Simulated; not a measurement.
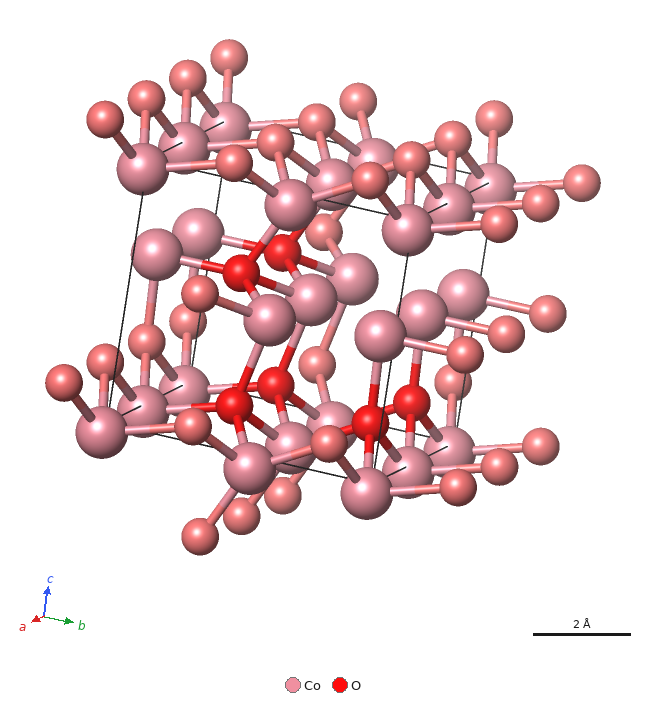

Figure 1. The input geometry (ball-and-stick view of the reduced cell, seen slightly off an axis; neighbours outside the cell are drawn fainter). An atom can appear more than once, as a periodic image. Near neighbours in the periodic cell (some may lie outside the picture): Co has 2 O at 1.86 to 1.87 Å; Co has 4 O at 1.84 to 1.91 Å; Co has 3 O at 1.88 to 2.01 Å; O has 4 Co at 1.84 to 2.01 Å.

## Co4O3: density-of-states calculation (part 1 of 2)

- system: Co4O3 (14 atoms in the cell)
- method: DFT PBE, scalar-relativistic, plane waves, PAW, spin-polarised

The structure was built on a prototype by a generator; it need not be a known phase. It belongs to a series of runs on one base structure; here: 2 of 8 O atoms taken out at random, relaxed in part. Figures and captions count atoms from 1; the log counts them from 0 in places.

### Input file
```yaml
crystal:
  lattice:
    - [-3.064566, 1.760667, -4.614306]
    - [3.047221, 1.764662, -4.601949]
    - [-0.012132, -3.166703, -4.477928]
  atoms:
    - { symbol: Co, position: [0.5493370348, 0.0513618036, 0.4553903081], spin: -2.25 }
    - { symbol: Co, position: [0.9530020287, 0.4542286945, 0.5471204648], spin: -2.25 }
    - { symbol: Co, position: [0.5202386579, 0.4553824098, 0.0124990348], spin: -2.25 }
    - { symbol: Co, position: [0.9534323984, 0.0219448356, 0.0148765503], spin: -2.25 }
    - { symbol: Co, position: [0.9528282297, 0.4543263478, 0.0467193325], spin: 2.25 }
    - { symbol: Co, position: [0.5487074512, 0.0522162821, 0.9512743009], spin: 2.25 }
    - { symbol: Co, position: [0.955407261, 0.0218890479, 0.5140280969], spin: 2.25 }
    - { symbol: Co, position: [0.5207931014, 0.4571061879, 0.5109625776], spin: 2.25 }
    - { symbol: O, position: [0.1137801002, 0.6155348211, 0.1347027874], spin: -0.15 }
    - { symbol: O, position: [0.1740629022, 0.0984696883, 0.6163837247], spin: -0.15 }
    - { symbol: O, position: [0.5978413009, 0.6755192722, 0.6146424674], spin: -0.15 }
    - { symbol: O, position: [0.1144368304, 0.6152099909, 0.6345353023], spin: 0.15 }
    - { symbol: O, position: [0.5981807952, 0.6760398454, 0.1136408785], spin: 0.15 }
    - { symbol: O, position: [0.1739362564, 0.0985623624, 0.1157171065], spin: 0.15 }
basis:
  ecutwfc: 420
kpoints:
  mp_grid: { grid: [4, 5, 5] }
hamiltonian:
  xc: pbe
scf:
  occupations: { method: gaussian, width: 0.1 }
  lower_state_search: "off"
  n_extra_bands: 17
output:
  forces: true
  stress: true
  eigenvalues: true
  populations: true
  dos:
    method: { smearing: { sigma: 0.1, scheme: gaussian } }
    projected: true
    de: 0.02
magnetization:
  spin_polarized: true
```

Command:
```bash
dft run input.yaml --threads 4 --pin off --max-ram 9216MiB --backend cpu --events-out ev --progress --plain --runs-dir out
```

### What the program printed
```
scf.n_extra_bands = 17 over 86 filled bands (N_el = 172.0): the run solves 103 bands
Engine: dft, x86_64-unknown-linux-gnu
Pseudopotentials: kind: paw
Pseudopotential: Co, paw, valence charge 17, recommended cutoff 420 eV (normal), Co.paw
Pseudopotential: O, paw, valence charge 6, recommended cutoff 420 eV (normal), O.paw
Functional definition: PBE
  parameter kappa = 0.804
  parameter beta = 0.06672455060314922
  exchange = pbe_x(kappa = kappa, mu = beta*pi^2/3)
  correlation = pbe_c(beta = beta)
Crystal: 14 atoms, lattice volume = 137.427 Å³
Basis set: ecut = 420 eV, 2691 PW (Γ), exchange–correlation on 80×80×80 points (8 copies of the dense FFT grid, shifted against one another)
Bands: 103, of which v1, the nominal top of the filled ones, is band 86 counted from 1 (85 counted from 0)
Symmetry: 1 space group operations
Space group: P1 (ITA 1), of the structure as read, at distance tolerance 5.2e-5 Å
Magnetic group: BNS 1.1 (UNI 1), of the structure as read, at distance tolerance 5.2e-5 Å
k-points: 51 of 100 (time reversal used)
Non-local potential: Co, projectors of the file, l = 0: 3, l = 1: 2, l = 2: 3, l = 3: 1
Non-local potential: O, projectors of the file, l = 0: 2, l = 1: 2, l = 2: 1
PAW form: soft (Blöchl's): semilocal exchange-correlation on the pseudo side does not see the compensation charge
PAW one-centre angular grid: Co, 590 points (default); XC on 64 Gauss nodes
PAW one-centre angular grid: O, 110 points (default); XC on 64 Gauss nodes
Initial density: superposition of atomic densities (chi_scale 0.1, normalization cell, long waves kept (reshape's long-wave potential 0.37 eV rms))
Starting moments: Σ|m| = 18.9 μB on 14 of 14 sites
Starting magnetic order: compensated ferrimagnet; no operation exchanges its spin sublattices
Initial wavefunctions: pseudopotential atomic-orbital guess
Functional: x = pbe(κ = 0.804, μ = 0.2195149727645171), c = pbe(β = 0.06672455060314922)
SCF iter   1: F=—  HF=-44440.723377 eV  |F-HF|=—  |Δ(HF+E_count)|=         —  Δρ=2.98e-1 (↑2.98e-1 ↓2.98e-1)  dr2=3.92e2  dr2_m=3.42e1  M=0.008 μB ∫|m|=5.668 μB  β_m=0.30  ethr=3.10e-3  ⟨swp⟩=6.2  Hψ=34496  notcnv=0  defer=5
preconditioner: auto → Kerker (q_TF=auto, 2.832 Å⁻¹)  [metal: Δε(μ)=0.019 eV  Ē_g=7.720 eV  σ=0.100 eV  W_gap=0.11  n_scr=58 (ndim 8)  ℏωp=32.9 eV  f_vac=0.000  D(μ)=7.22/eV (n_scr^D=62)]
spin=Collinear: Kerker preconditioning applied to the charge; magnetization (m = ρ↑ − ρ↓) channel mixes plain (no charge-response kernel on spin).
SCF iter   2: F=—  HF=-44415.876121 eV  |F-HF|=—  |Δ(HF+E_count)|=    2.48e1  Δρ=1.84e-1 (↑1.84e-1 ↓1.82e-1)  dr2=1.18e2  dr2_m=4.20e0  M=-0.067 μB ∫|m|=11.614 μB  β_m=0.30  ethr=3.10e-3  ⟨swp⟩=4.0  Hψ=25917  notcnv=0  defer=670
SCF iter   3: F=—  HF=-44416.299199 eV  |F-HF|=—  |Δ(HF+E_count)|=   4.23e-1  Δρ=2.48e-1 (↑2.48e-1 ↓2.47e-1)  dr2=3.03e2  dr2_m=1.05e1  M=0.005 μB ∫|m|=8.076 μB  β_m=0.30  ethr=3.10e-3  ⟨swp⟩=3.0  Hψ=23114  notcnv=0  defer=508
SCF iter   4: F=—  HF=-44408.730392 eV  |F-HF|=—  |Δ(HF+E_count)|=    7.57e0  Δρ=5.46e-2 (↑5.46e-2 ↓5.31e-2)  dr2=1.49e1  dr2_m=2.24e0  M=-0.005 μB ∫|m|=8.375 μB  β_m=0.30  ethr=3.10e-3  ⟨swp⟩=3.0  Hψ=22782  notcnv=0  defer=550
SCF iter   5: F=—  HF=-44409.331615 eV  |F-HF|=—  |Δ(HF+E_count)|=   6.01e-1  Δρ=1.84e-1 (↑1.64e-1 ↓1.84e-1)  dr2=1.37e2  dr2_m=5.93e0  M=-0.527 μB ∫|m|=8.987 μB  β_m=0.30  ethr=3.10e-3  ⟨swp⟩=3.2  Hψ=22016  notcnv=0  defer=528
SCF iter   6: F=—  HF=-44407.154396 eV  |F-HF|=—  |Δ(HF+E_count)|=    2.18e0  Δρ=9.14e-2 (↑9.14e-2 ↓8.82e-2)  dr2=3.54e1  dr2_m=1.91e0  M=-0.415 μB ∫|m|=9.111 μB  β_m=0.30  ethr=3.10e-3  ⟨swp⟩=2.1  Hψ=13176  notcnv=0  defer=515
SCF iter   7: F=—  HF=-44406.287466 eV  |F-HF|=—  |Δ(HF+E_count)|=   8.67e-1  Δρ=6.37e-2 (↑6.37e-2 ↓5.46e-2)  dr2=1.43e1  dr2_m=1.20e0  M=0.413 μB ∫|m|=8.467 μB  β_m=0.30  ethr=3.10e-3  ⟨swp⟩=2.6  Hψ=15236  notcnv=0  defer=515
SCF iter   8: F=—  HF=-44405.968293 eV  |F-HF|=—  |Δ(HF+E_count)|=   3.19e-1  Δρ=4.19e-2 (↑2.10e-2 ↓4.19e-2)  dr2=2.75e0  dr2_m=6.83e-1  M=-0.337 μB ∫|m|=7.841 μB  β_m=0.30  ethr=3.10e-3  ⟨swp⟩=2.1  Hψ=13133  notcnv=0  defer=505
Mixer restart at iter 8: flushing history
spin-set hold released at iteration 8 (site moments contracting): the magnetisation degrees of freedom join the quasi-Newton model from the next iteration; the mixer history was flushed
SCF iter   9: F=—  HF=-44406.513863 eV  |F-HF|=—  |Δ(HF+E_count)|=   5.46e-1  Δρ=7.48e-2 (↑7.48e-2 ↓7.05e-2)  dr2=2.34e1  dr2_m=1.01e0  M=0.777 μB ∫|m|=7.900 μB  β_m=0.13  ethr=1.60e-3  ⟨swp⟩=2.0  Hψ=13994  notcnv=0  defer=505  recentre
SCF iter  10: F=—  HF=-44405.959817 eV  |F-HF|=—  |Δ(HF+E_count)|=   5.54e-1  Δρ=3.86e-2 (↑1.75e-2 ↓3.86e-2)  dr2=1.98e0  dr2_m=6.46e-1  M=-0.253 μB ∫|m|=7.651 μB  β_m=0.08  ethr=1.60e-3  ⟨swp⟩=2.0  Hψ=13620  notcnv=0  defer=506
SCF iter  11: F=—  HF=-44405.934440 eV  |F-HF|=—  |Δ(HF+E_count)|=   2.54e-2  Δρ=2.47e-2 (↑2.19e-2 ↓2.47e-2)  dr2=5.05e-1  dr2_m=5.73e-1  M=-0.064 μB ∫|m|=7.432 μB  β_m=0.05  ethr=1.15e-3  ⟨swp⟩=2.0  Hψ=11026  notcnv=0  defer=506
SCF iter  12: F=—  HF=-44405.948696 eV  |F-HF|=—  |Δ(HF+E_count)|=   1.43e-2  Δρ=2.24e-2 (↑1.99e-2 ↓2.24e-2)  dr2=2.77e-1  dr2_m=5.27e-1  M=-0.055 μB ∫|m|=7.221 μB  β_m=0.19  ethr=2.94e-4  ⟨swp⟩=2.0  Hψ=10795  notcnv=0  defer=506
SCF iter  13: F=—  HF=-44406.079183 eV  |F-HF|=—  |Δ(HF+E_count)|=   1.30e-1  Δρ=2.44e-2 (↑2.44e-2 ↓2.13e-2)  dr2=1.21e0  dr2_m=3.43e-1  M=0.039 μB ∫|m|=6.301 μB  β_m=0.31  ethr=1.61e-4  ⟨swp⟩=2.0  Hψ=14339  notcnv=0  defer=506
SCF iter  14: F=—  HF=-44406.222926 eV  |F-HF|=—  |Δ(HF+E_count)|=   1.44e-1  Δρ=2.43e-2 (↑2.12e-2 ↓2.43e-2)  dr2=2.05e0  dr2_m=9.29e-2  M=-0.081 μB ∫|m|=4.904 μB  β_m=0.29  ethr=1.61e-4  ⟨swp⟩=2.0  Hψ=21392  notcnv=0  defer=514
SCF iter  15: F=—  HF=-44406.168423 eV  |F-HF|=—  |Δ(HF+E_count)|=   5.45e-2  Δρ=9.81e-3 (↑8.42e-3 ↓9.81e-3)  dr2=1.45e-1  dr2_m=5.92e-2  M=-0.021 μB ∫|m|=4.595 μB  β_m=0.57  ethr=1.61e-4  ⟨swp⟩=2.0  Hψ=11978  notcnv=0  defer=517
SCF iter  16: F=—  HF=-44406.232016 eV  |F-HF|=—  |Δ(HF+E_count)|=   6.36e-2  Δρ=2.34e-2 (↑2.34e-2 ↓1.48e-2)  dr2=1.47e0  dr2_m=9.49e-2  M=-0.172 μB ∫|m|=4.134 μB  β_m=0.43  ethr=8.41e-5  ⟨swp⟩=2.0  Hψ=14277  notcnv=0  defer=517  recentre
SCF iter  17: F=—  HF=-44406.195658 eV  |F-HF|=—  |Δ(HF+E_count)|=   3.64e-2  Δρ=1.06e-2 (↑7.12e-3 ↓1.06e-2)  dr2=2.30e-1  dr2_m=4.05e-2  M=0.002 μB ∫|m|=4.073 μB  β_m=0.71  ethr=8.41e-5  ⟨swp⟩=2.0  Hψ=14321  notcnv=0  defer=520
SCF iter  18: F=—  HF=-44406.235503 eV  |F-HF|=—  |Δ(HF+E_count)|=   3.98e-2  Δρ=1.46e-2 (↑1.46e-2 ↓1.11e-2)  dr2=7.04e-1  dr2_m=2.64e-2  M=-0.037 μB ∫|m|=3.790 μB  β_m=0.62  ethr=8.41e-5  ⟨swp⟩=2.2  Hψ=15406  notcnv=0  defer=527  recentre
SCF iter  19: F=—  HF=-44406.264533 eV  |F-HF|=—  |Δ(HF+E_count)|=   2.90e-2  Δρ=2.04e-2 (↑1.62e-2 ↓2.04e-2)  dr2=1.55e0  dr2_m=1.46e-2  M=-0.023 μB ∫|m|=3.719 μB  β_m=0.41  ethr=8.41e-5  ⟨swp⟩=2.0  Hψ=14917  notcnv=0  defer=529
SCF iter  20: F=—  HF=-44406.225967 eV  |F-HF|=—  |Δ(HF+E_count)|=   3.86e-2  Δρ=9.71e-3 (↑7.83e-3 ↓9.71e-3)  dr2=3.21e-1  dr2_m=1.55e-2  M=0.026 μB ∫|m|=3.608 μB  β_m=0.31  ethr=8.41e-5  ⟨swp⟩=2.0  Hψ=14214  notcnv=0  defer=530
SCF iter  21: F=—  HF=-44406.226917 eV  |F-HF|=—  |Δ(HF+E_count)|=   9.49e-4  Δρ=1.22e-2 (↑1.22e-2 ↓1.17e-2)  dr2=5.44e-1  dr2_m=2.55e-2  M=0.008 μB ∫|m|=3.387 μB  β_m=0.22  ethr=8.41e-5  ⟨swp⟩=2.0  Hψ=14262  notcnv=0  defer=530
SCF iter  22: F=—  HF=-44406.215452 eV  |F-HF|=—  |Δ(HF+E_count)|=   1.15e-2  Δρ=3.72e-3 (↑3.33e-3 ↓3.72e-3)  dr2=3.86e-2  dr2_m=2.25e-3  M=-0.003 μB ∫|m|=3.479 μB  β_m=0.53  ethr=8.41e-5  ⟨swp⟩=1.9  Hψ=11296  notcnv=0  defer=529
SCF iter  23: F=—  HF=-44406.220669 eV  |F-HF|=—  |Δ(HF+E_count)|=   5.22e-3  Δρ=4.79e-3 (↑4.60e-3 ↓4.79e-3)  dr2=1.06e-1  dr2_m=1.67e-3  M=0.001 μB ∫|m|=3.523 μB  β_m=0.40  ethr=2.25e-5  ⟨swp⟩=2.0  Hψ=13862  notcnv=0  defer=529  recentre
SCF iter  24: F=—  HF=-44406.219799 eV  |F-HF|=—  |Δ(HF+E_count)|=   8.70e-4  Δρ=5.30e-3 (↑5.30e-3 ↓3.71e-3)  dr2=8.32e-2  dr2_m=3.23e-3  M=0.034 μB ∫|m|=3.484 μB  β_m=0.29  ethr=2.25e-5  ⟨swp⟩=2.0  Hψ=11637  notcnv=0  defer=529
SCF iter  25: F=—  HF=-44406.218855 eV  |F-HF|=—  |Δ(HF+E_count)|=   9.44e-4  Δρ=2.67e-3 (↑2.15e-3 ↓2.67e-3)  dr2=2.41e-2  dr2_m=1.15e-3  M=-0.015 μB ∫|m|=3.489 μB  β_m=0.23  ethr=2.25e-5  ⟨swp⟩=1.4  Hψ=10488  notcnv=0  defer=529
SCF iter  26: F=—  HF=-44406.218443 eV  |F-HF|=—  |Δ(HF+E_count)|=   4.13e-4  Δρ=1.01e-3 (↑8.05e-4 ↓1.01e-3)  dr2=2.41e-3  dr2_m=3.40e-4  M=-0.001 μB ∫|m|=3.482 μB  β_m=0.31  ethr=1.40e-5  ⟨swp⟩=1.3  Hψ=10145  notcnv=0  defer=529
SCF iter  27: F=—  HF=-44406.218578 eV  |F-HF|=—  |Δ(HF+E_count)|=   1.35e-4  Δρ=1.35e-3 (↑1.35e-3 ↓9.05e-4)  dr2=4.99e-3  dr2_m=3.44e-4  M=-0.005 μB ∫|m|=3.487 μB  β_m=0.30  ethr=1.40e-6  ⟨swp⟩=2.0  Hψ=11404  notcnv=0  defer=529
SCF iter  28: F=—  HF=-44406.218521 eV  |F-HF|=—  |Δ(HF+E_count)|=   5.64e-5  Δρ=1.10e-3 (↑7.79e-4 ↓1.10e-3)  dr2=3.21e-3  dr2_m=2.81e-4  M=-0.001 μB ∫|m|=3.483 μB  β_m=0.31  ethr=1.40e-6  ⟨swp⟩=1.8  Hψ=10636  notcnv=0  defer=529
SCF iter  29: F=—  HF=-44406.218901 eV  |F-HF|=—  |Δ(HF+E_count)|=   3.79e-4  Δρ=1.65e-3 (↑1.65e-3 ↓1.64e-3)  dr2=1.15e-2  dr2_m=2.66e-4  M=-0.001 μB ∫|m|=3.485 μB  β_m=0.20  ethr=1.40e-6  ⟨swp⟩=1.9  Hψ=11391  notcnv=0  defer=529  recentre
SCF iter  30: F=—  HF=-44406.218716 eV  |F-HF|=—  |Δ(HF+E_count)|=   1.84e-4  Δρ=8.85e-4 (↑7.58e-4 ↓8.85e-4)  dr2=2.54e-3  dr2_m=2.00e-4  M=0.001 μB ∫|m|=3.472 μB  β_m=0.07  ethr=1.40e-6  ⟨swp⟩=2.0  Hψ=12871  notcnv=0  defer=529
SCF iter  31: F=—  HF=-44406.218715 eV  |F-HF|=—  |Δ(HF+E_count)|=   1.31e-6  Δρ=4.54e-4 (↑3.27e-4 ↓4.54e-4)  dr2=2.47e-4  dr2_m=1.51e-4  M=-0.000 μB ∫|m|=3.477 μB  β_m=0.15  ethr=1.40e-6  ⟨swp⟩=1.0  Hψ=10057  notcnv=0  defer=529
SCF iter  32: F=—  HF=-44406.218730 eV  |F-HF|=—  |Δ(HF+E_count)|=   1.56e-5  Δρ=3.85e-4 (↑3.85e-4 ↓3.53e-4)  dr2=1.50e-4  dr2_m=1.46e-4  M=-0.000 μB ∫|m|=3.477 μB  β_m=0.45  ethr=1.43e-7  ⟨swp⟩=1.0  Hψ=9970  notcnv=0  defer=529
SCF iter  33: F=—  HF=-44406.218761 eV  |F-HF|=—  |Δ(HF+E_count)|=   3.10e-5  Δρ=6.38e-4 (↑5.52e-4 ↓6.38e-4)  dr2=1.09e-3  dr2_m=1.72e-4  M=-0.005 μB ∫|m|=3.475 μB  β_m=0.52  ethr=8.72e-8  ⟨swp⟩=2.0  Hψ=15716  notcnv=0  defer=529  recentre
SCF iter  34: F=—  HF=-44406.218774 eV  |F-HF|=—  |Δ(HF+E_count)|=   1.23e-5  Δρ=7.06e-4 (↑5.73e-4 ↓7.06e-4)  dr2=1.51e-3  dr2_m=1.31e-4  M=0.004 μB ∫|m|=3.475 μB  β_m=0.22  ethr=8.72e-8  ⟨swp⟩=2.0  Hψ=16888  notcnv=0  defer=529
SCF iter  35: F=—  HF=-44406.218822 eV  |F-HF|=—  |Δ(HF+E_count)|=   4.80e-5  Δρ=8.55e-4 (↑8.55e-4 ↓7.94e-4)  dr2=2.52e-3  dr2_m=1.92e-4  M=-0.000 μB ∫|m|=3.459 μB  β_m=0.35  ethr=8.72e-8  ⟨swp⟩=2.0  Hψ=16639  notcnv=0  defer=529
SCF iter  36: F=—  HF=-44406.218900 eV  |F-HF|=—  |Δ(HF+E_count)|=   7.87e-5  Δρ=8.18e-4 (↑8.18e-4 ↓7.78e-4)  dr2=2.88e-3  dr2_m=8.15e-5  M=0.001 μB ∫|m|=3.458 μB  β_m=0.29  ethr=8.72e-8  ⟨swp⟩=2.0  Hψ=18804  notcnv=0  defer=529
SCF iter  37: F=—  HF=-44406.218865 eV  |F-HF|=—  |Δ(HF+E_count)|=   3.55e-5  Δρ=7.57e-4 (↑7.57e-4 ↓6.37e-4)  dr2=2.31e-3  dr2_m=2.09e-5  M=0.000 μB ∫|m|=3.463 μB  β_m=0.21  ethr=8.72e-8  ⟨swp⟩=2.0  Hψ=18410  notcnv=0  defer=529
SCF iter  38: F=—  HF=-44406.218797 eV  |F-HF|=—  |Δ(HF+E_count)|=   6.75e-5  Δρ=2.35e-4 (↑2.35e-4 ↓1.93e-4)  dr2=1.61e-4  dr2_m=2.80e-5  M=-0.000 μB ∫|m|=3.458 μB  β_m=0.43  ethr=8.72e-8  ⟨swp⟩=2.0  Hψ=13028  notcnv=0  defer=529
SCF iter  39: F=—  HF=-44406.218800 eV  |F-HF|=—  |Δ(HF+E_count)|=   3.09e-6  Δρ=1.92e-4 (↑1.92e-4 ↓1.80e-4)  dr2=1.29e-4  dr2_m=1.77e-5  M=-0.000 μB ∫|m|=3.457 μB  β_m=0.71  ethr=8.72e-8  ⟨swp⟩=1.0  Hψ=9990  notcnv=0  defer=529
SCF iter  40: F=—  HF=-44406.218851 eV  |F-HF|=—  |Δ(HF+E_count)|=   5.09e-5  Δρ=4.87e-4 (↑4.87e-4 ↓4.78e-4)  dr2=1.08e-3  dr2_m=7.28e-6  M=-0.000 μB ∫|m|=3.458 μB  β_m=0.23  ethr=7.52e-8  ⟨swp⟩=2.0  Hψ=12683  notcnv=0  defer=529  recentre
SCF iter  41: F=—  HF=-44406.218829 eV  |F-HF|=—  |Δ(HF+E_count)|=   2.22e-5  Δρ=2.46e-4 (↑2.46e-4 ↓2.42e-4)  dr2=2.61e-4  dr2_m=1.05e-5  M=-0.002 μB ∫|m|=3.457 μB  β_m=0.30  ethr=7.52e-8  ⟨swp⟩=2.0  Hψ=12465  notcnv=0  defer=529
SCF iter  42: F=—  HF=-44406.218836 eV  |F-HF|=—  |Δ(HF+E_count)|=   7.34e-6  Δρ=3.36e-4 (↑2.81e-4 ↓3.36e-4)  dr2=3.83e-4  dr2_m=2.15e-5  M=0.003 μB ∫|m|=3.456 μB  β_m=0.22  ethr=7.52e-8  ⟨swp⟩=1.8  Hψ=11732  notcnv=0  defer=529
SCF iter  43: F=—  HF=-44406.218825 eV  |F-HF|=—  |Δ(HF+E_count)|=   1.15e-5  Δρ=1.26e-4 (↑1.12e-4 ↓1.26e-4)  dr2=6.28e-5  dr2_m=3.16e-6  M=-0.001 μB ∫|m|=3.456 μB  β_m=0.12  ethr=7.52e-8  ⟨swp⟩=1.3  Hψ=10090  notcnv=0  defer=529
SCF iter  44: F=—  HF=-44406.218788 eV  |F-HF|=—  |Δ(HF+E_count)|=   3.67e-5  Δρ=7.20e-5 (↑5.90e-5 ↓7.20e-5)  dr2=1.09e-5  dr2_m=2.84e-6  M=-0.000 μB ∫|m|=3.455 μB  β_m=0.21  ethr=3.65e-8  ⟨swp⟩=1.0  Hψ=10098  notcnv=0  defer=531
SCF iter  45: F=—  HF=-44406.218789 eV  |F-HF|=—  |Δ(HF+E_count)|=   1.19e-6  Δρ=5.12e-5 (↑5.12e-5 ↓5.09e-5)  dr2=9.20e-6  dr2_m=1.17e-6  M=-0.000 μB ∫|m|=3.454 μB  β_m=0.25  ethr=6.36e-9  ⟨swp⟩=2.1  Hψ=15044  notcnv=0  defer=531
SCF iter  46: F=—  HF=-44406.218790 eV  |F-HF|=—  |Δ(HF+E_count)|=   1.87e-7  Δρ=8.93e-5 (↑8.93e-5 ↓4.02e-5)  dr2=1.54e-5  dr2_m=1.86e-6  M=-0.001 μB ∫|m|=3.455 μB  β_m=0.25  ethr=5.35e-9  ⟨swp⟩=1.1  Hψ=10009  notcnv=0  defer=531
SCF iter  47: F=—  HF=-44406.218789 eV  |F-HF|=—  |Δ(HF+E_count)|=   3.02e-7  Δρ=5.73e-5 (↑3.01e-5 ↓5.73e-5)  dr2=4.70e-6  dr2_m=1.41e-6  M=-0.000 μB ∫|m|=3.455 μB  β_m=0.29  ethr=5.35e-9  ⟨swp⟩=1.1  Hψ=9990  notcnv=0  defer=531
SCF iter  48: F=—  HF=-44406.218790 eV  |F-HF|=—  |Δ(HF+E_count)|=   8.06e-7  Δρ=6.78e-5 (↑6.78e-5 ↓6.44e-5)  dr2=2.03e-5  dr2_m=6.31e-7  M=-0.000 μB ∫|m|=3.454 μB  β_m=0.26  ethr=2.73e-9  ⟨swp⟩=1.6  Hψ=10986  notcnv=0  defer=531  recentre
SCF iter  49: F=—  HF=-44406.218790 eV  |F-HF|=—  |Δ(HF+E_count)|=   3.78e-7  Δρ=3.34e-5 (↑3.34e-5 ↓2.20e-5)  dr2=2.37e-6  dr2_m=3.75e-7  M=0.000 μB ∫|m|=3.455 μB  β_m=0.26  ethr=2.73e-9  ⟨swp⟩=1.9  Hψ=11557  notcnv=0  defer=531
SCF iter  50: F=—  HF=-44406.218790 eV  |F-HF|=—  |Δ(HF+E_count)|=   1.01e-7  Δρ=3.84e-5 (↑3.84e-5 ↓3.64e-5)  dr2=5.13e-6  dr2_m=4.25e-7  M=-0.000 μB ∫|m|=3.455 μB  β_m=0.22  ethr=1.38e-9  ⟨swp⟩=1.5  Hψ=10265  notcnv=0  defer=531
SCF iter  51: F=—  HF=-44406.218790 eV  |F-HF|=—  |Δ(HF+E_count)|=   1.28e-7  Δρ=2.02e-5 (↑1.86e-5 ↓2.02e-5)  dr2=3.80e-7  dr2_m=3.64e-7  M=-0.000 μB ∫|m|=3.455 μB  β_m=0.61  ethr=1.38e-9  ⟨swp⟩=1.1  Hψ=9997  notcnv=0  defer=531
```

Cost: the PBE single point behind this (14 atoms in its input) took 2.9 min of wall time on 4 threads of Intel Xeon Platinum 8259CL (Skylake/Cascade Lake), with a peak memory of 1.3 GiB. The host was shared, and the program was a development build.
